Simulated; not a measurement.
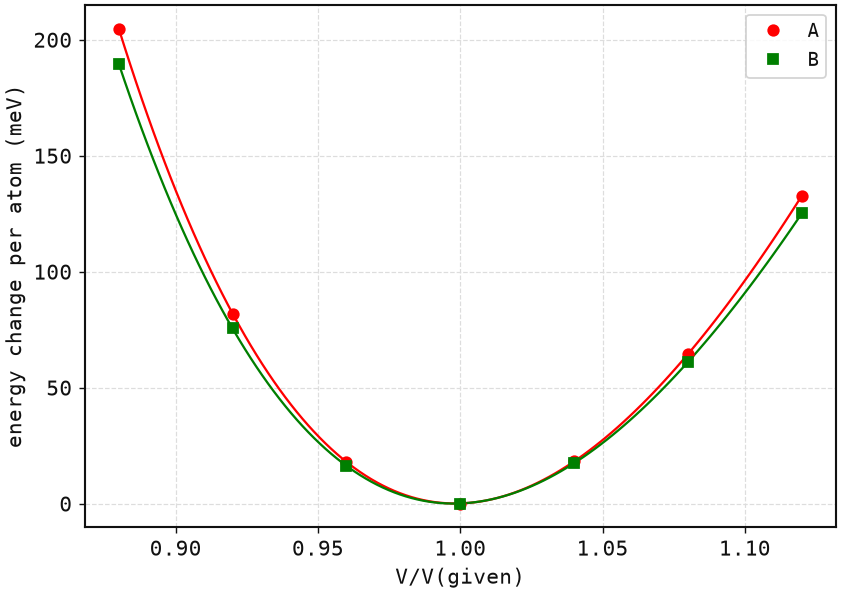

Plotted: energy change per atom against V/V(given), with one curve for each functional, for Rh (space group Im-3m). The labels are replaced by letters. In alphabetical order the cases are: PBE; r2SCAN.

Computed with an electronic-structure code: plane-wave DFT, scalar-relativistic PAW made under PBE with cores redone for the functional, no dispersion; the given relaxed cell is scaled uniformly, energy at zero smearing counts from the unscaled cell, pressure at the given Fermi-Dirac smearing is positive in compression. All runs: no spin polarisation.

```csv
setting,value
smearing width,0.1 eV
k mesh,16×16×16
```

Q: Which letter stands for which functional?

A: A: r2SCAN; B: PBE.

Cost: 14 timed runs behind this took 1.7 to 8.9 s of wall time each (median 4.6 s), on one thread of Intel Xeon Platinum 8259CL (Skylake/Cascade Lake). The hosts were shared, so the times are rough. The program was a development build.
